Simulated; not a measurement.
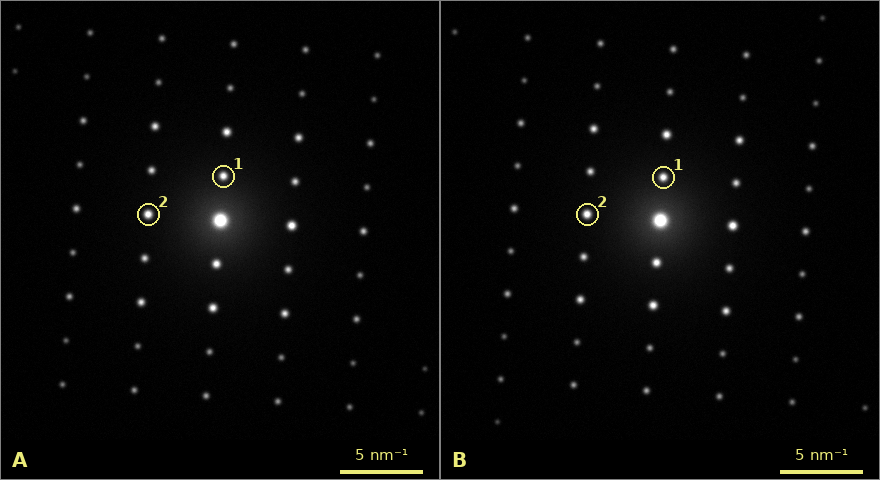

Kinematic electron diffraction patterns (120 kV, B = 0.5 Å², same scale) along [1-10] of the run's own cell, for the start and the end of one relaxation of NaI with DFT PBEsol, scalar-relativistic, plane waves, PAW. k mesh 6×6×3. The start is a generated model structure, and the relaxation ends in the nearest stationary point of its symmetry, not necessarily the ground state. Spot 1 is 0 0 -2 and spot 2 is 1 1 0 in both.

Start structure:

```
CELL_PARAMETERS angstrom
4.52640 0.00000 0.00000
-2.26320 3.91998 0.00000
0.00000 0.00000 7.39066
ATOMIC_POSITIONS crystal
Na 0.00000 0.00000 0.00000
I 0.33333 0.66667 0.25000
Na 0.00000 0.00000 0.50000
I 0.66667 0.33333 0.75000
```

Which pattern belongs to the start structure, and which to the relaxed one?

Answer. A is the start: its cell gives d(1) = 3.695 Å, d(2) = 2.263 Å and an angle of 90.0°. B is the relaxed structure, with d(1) = 3.807 Å (+3.0 %), d(2) = 2.230 Å (-1.5 %) and 90.0°.

What did the relaxation do to the structure and the energy?

Answer. The volume changed by +0.0 % to 32.78 Å³ an atom; the fractional coordinates hardly changed; the space group stayed P6_3/mmc (No. 194); the free energy fell by 2.7 meV an atom. Relaxed cell: a = 4.460 Å, b = 4.460 Å, c = 7.614 Å, α = 90.00°, β = 90.00°, γ = 120.00°.

The PBEsol cell relaxation behind this (4 atoms in its input) needed 14 s of wall time on one thread of Intel Xeon Platinum 8259CL (Skylake/Cascade Lake), with a peak memory of 0.53 GiB. Command: `dft run input.yaml --threads 1 --pin off --max-ram 2560MiB --backend cpu --events-out ev --progress --plain --runs-dir out`. The host was shared, so the time is rough. The program was a development build.
